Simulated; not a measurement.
# Fe: 5 runs along one coordinate

System: Fe (2 atoms in the cell).
Method: DFT, BLYP, plane waves (420 eV) with PAW, scalar-relativistic, no spin polarisation.

The 5 runs differ only in the geometry, by an even scaling of the cell at fixed fractional positions.

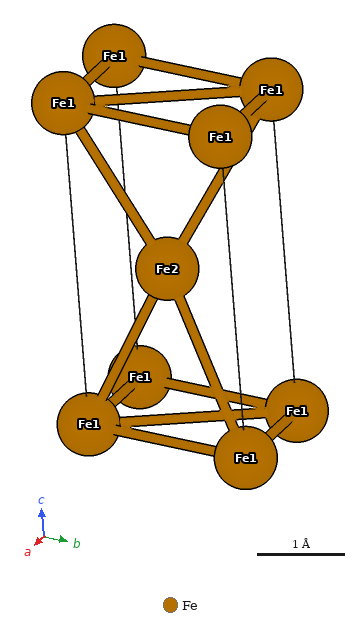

Figure 1. The structure of run 3 (ball-and-stick view of the reduced cell, seen slightly off an axis; atoms are numbered from 1 in the order of the input).

**Input of run 3**
```yaml
crystal:
  lattice:
    - [-2.8804064539, 2.8795663023, 1.2372263393]
    - [2.8795663023, -2.8804064539, 1.2372263393]
    - [1.5286292297, 1.5286292297, -1.2387650783]
  atoms:
    - { symbol: Fe, position: [0.9999838025, 1.61975e-05, 0.0] }
    - { symbol: Fe, position: [0.7500161975, 0.2499838025, 0.5] }
hamiltonian:
  xc: blyp
  pseudopotentials:
    kind: paw
    paw:
      Fe: "pseudopotentials/Fe.paw"
basis:
  ecutwfc: 420
  fft_grid_basis: typed
kpoints:
  mp_grid: { grid: [17, 17, 16], shift: [0, 0, 0] }
magnetization:
  spin_polarized: false
scf:
  occupations: { method: fermi_dirac, width: 0.1 }
  lower_state_search: "off"
output:
  stress: true
```

Run 2 differs from it as follows:
```diff
-    - [-2.8804064539, 2.8795663023, 1.2372263393]
-    - [2.8795663023, -2.8804064539, 1.2372263393]
-    - [1.5286292297, 1.5286292297, -1.2387650783]
+    - [-2.8414772702, 2.8406484735, 1.2205050147]
+    - [2.8406484735, -2.8414772702, 1.2205050147]
+    - [1.5079695454, 1.5079695454, -1.2220229574]
```

**Results, with one run withheld**

| run | volume per atom (Å³) | free energy per atom, from the lowest run given (meV) | pressure (GPa) |
| --- | --- | --- | --- |
| 1 | 10.019 | 61.05 | 24.34 |
| 2 | 10.455 | ? | ? |
| 3 | 10.891 | 0.00 | −0.04 |
| 4 | 11.326 | 12.29 | −8.66 |
| 5 | 11.762 | 45.52 | −15.52 |

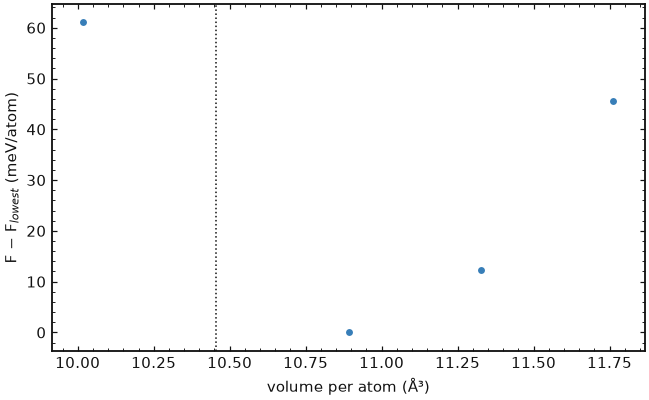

Figure 2. Free energy per atom of the runs given; the dotted line marks run 2.

Fit the runs given and predict run 2.

A quadratic polynomial in V^(−2/3) (the Birch–Murnaghan form), fitted to the 4 runs given, misses them by at most 0.21 meV per atom. With x = V^(−2/3) − 0.20258 Å⁻², it reads F = 0.49159 − 786.8 x + 4.4435e+05 x² (meV per atom). At run 2 it gives 14.49 meV per atom, and the run itself gives 14.02. The slope of the fit gives a pressure −dF/dV of 10.79 GPa there, and the run prints 10.77 GPa. The fit has its minimum at 10.896 Å³ per atom, where V d²F/dV² gives 240 GPa. Cell shape and fractional positions are held, so this is the stiffness under even scaling; the relaxed bulk modulus wasn't computed.

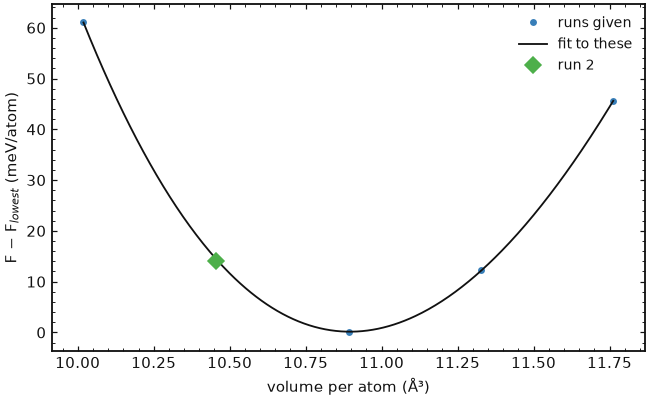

Figure 3. The fit and the withheld run.

**Output, shortened to warnings, some set-up lines, iterations and results (run 2)**
```
Basis set: ecut = 420 eV, 387 PW (Γ), exchange–correlation on 60×60×36 points (8 copies of the dense FFT grid, shifted against one another)
Symmetry: 4 space group operations
k-points: 1233 of 4624
Initial density: superposition of atomic densities (neutral atoms: chi_scale 0, normalization atom), corrected by the library's trained network
[...]
SCF iter   1: F=—  HF=-8975.777276 eV  |F-HF|=—  |Δ(HF+E_count)|=         —  Δρ=3.35e-2  dr2=1.66e-1  ethr=1.77e-3  ⟨swp⟩=3.9  Hψ=91557  notcnv=0
SCF iter   2: F=—  HF=-8975.750913 eV  |F-HF|=—  |Δ(HF+E_count)|=   2.64e-2  Δρ=1.49e-2  dr2=3.66e-2  ethr=5.18e-4  ⟨swp⟩=2.0  Hψ=36851  notcnv=0
SCF iter   3: F=—  HF=-8975.743980 eV  |F-HF|=—  |Δ(HF+E_count)|=   6.93e-3  Δρ=2.10e-3  dr2=7.29e-4  ethr=1.14e-4  ⟨swp⟩=2.1  Hψ=31447  notcnv=0
SCF iter   4: F=—  HF=-8975.743996 eV  |F-HF|=—  |Δ(HF+E_count)|=   1.57e-5  Δρ=5.20e-4  dr2=2.15e-5  ethr=2.28e-6  ⟨swp⟩=2.0  Hψ=34473  notcnv=0
SCF iter   5: F=—  HF=-8975.744009 eV  |F-HF|=—  |Δ(HF+E_count)|=   1.32e-5  Δρ=4.53e-4  dr2=1.10e-5  ethr=6.71e-8  ⟨swp⟩=2.0  Hψ=36796  notcnv=0
SCF iter   6: F=—  HF=-8975.744005 eV  |F-HF|=—  |Δ(HF+E_count)|=   4.67e-6  Δρ=3.61e-5  dr2=1.20e-7  ethr=3.42e-8  ⟨swp⟩=1.3  Hψ=29304  notcnv=0
SCF iter   7: F=-8975.744005 eV  HF=-8975.744005 eV  |F-HF|=1.62e-9  |Δ(HF+E_count)|=   3.28e-8  Δρ=1.10e-5  dr2=8.84e-9  ethr=3.13e-10  ⟨swp⟩=4.7  Hψ=96548  notcnv=0
SCF 1 converged in 7 iterations: F = -8975.744005 eV  dr2 = 8.84e-9
SCF converged after 7 iterations
Free energy (F): -8975.744005 eV
Harris-Foulkes:  -8975.744005 eV  (|F-HF|=1.62e-9)
Internal energy: -8975.617260 eV  (E = F + TS)
E sigma→0 (E₀):  -8975.680632 eV
Entropy (-TS):   -0.126745 eV (-63.373 meV/atom)
Fermi energy:    20.920070 eV
--- Per-component energies (eV) ---
  E_band       = -351.824845
  E_kinetic    = 711.378070
  E_local      = -3938.739762  (includes V_loc(G=0)·N_el)
  E_nonlocal   = 426.661413
  E_hartree    = 1670.946294
  E_xc         = -234.741701
  E_vxc        = -301.808856  (∫ρ·V_xc dr)
  E_paw        = -2749.045844  (= ΣΔE_a)
  E_vpaw       = -591.204799  (= ΣTr[D̂ρ^β])
  E_aug_tail   = 0.001813  (compensation charges beyond the density's cutoff)
  E_ewald      = -4862.097443
  E_core_change = 0.019898  (= ΣΔE_core)
  E_smearing   = -0.126745  (= −TS)
  E_closure    = 0.000000  (closes the sum)
  Σ components = -8975.744005   (vs F -8975.744005, Δ=0.00e0)
--- Stress (GPa, compression-positive) ---
       11.054420      -0.210618       0.111585
       -0.210618      11.054420       0.111585
        0.111585       0.111585      10.202773
  P = ⅓ Tr σ = 10.7705 GPa (107.705 kbar)
```

Notes: The run has no spin polarisation, so a magnetic state may lie lower.

Timing: 5 timed runs behind this (BLYP equation of state; inputs of 2 atoms) took 8.2 to 11 s of wall time each (median 8.6 s), on 2 threads of Intel Xeon 6975P-C (Granite Rapids). The hosts were shared, and the program was a development build.
